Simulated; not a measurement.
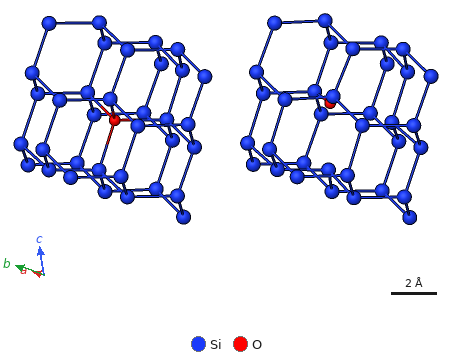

Two geometries of a defect cell of composition Si₁₂₇O, drawn at one scale. One is the start of a relaxation, the other its converged end. A ball-and-stick model of the atoms within 5.8 Å of the atom that moves most (axes of the cell of the calculation (origin shifted)), seen from a free direction.

The calculation used DFT, PBEsol, PAW, plane waves. (plane-wave cutoff 420 eV; k-point mesh 1 × 1 × 1; mesh shifted by (0.25, 0.25, 0.25); no spin polarisation; atoms relaxed in a fixed cell; force threshold 0.03 eV/Å; at most 80 steps)

Question: Which of the two is the end point?

Answer: The right one is the relaxed one. After 15 geometry steps the energy has fallen by 2.372 eV per cell of the calculation. Largest force component: 0.93 eV/Å at the start, 0.023 eV/Å at the end. The atom that moves furthest is the O atom (0.93 Å along [−1 1 1]). Largest moves by element: O 0.93 Å, Si 0.34 Å. The lattice vectors keep their values. Near-neighbour distances that change, for instance: O–Si 2.364 → 3.023 Å, O–Si 2.355 → 1.701 Å, O–Si 2.424 → 3.024 Å, Si–Si 2.348 → 2.454 Å. Among the angles between lasting bonds that change: Si–Si–Si 110.8° → 103.6°, Si–Si–Si 109.2° → 103.0°, Si–Si–Si 110.6° → 107.7°. The run took 42 s on 1 × NVIDIA GB300 Max-Q with 8 threads of Arm Neoverse-V2, peak memory 2.3 GiB.
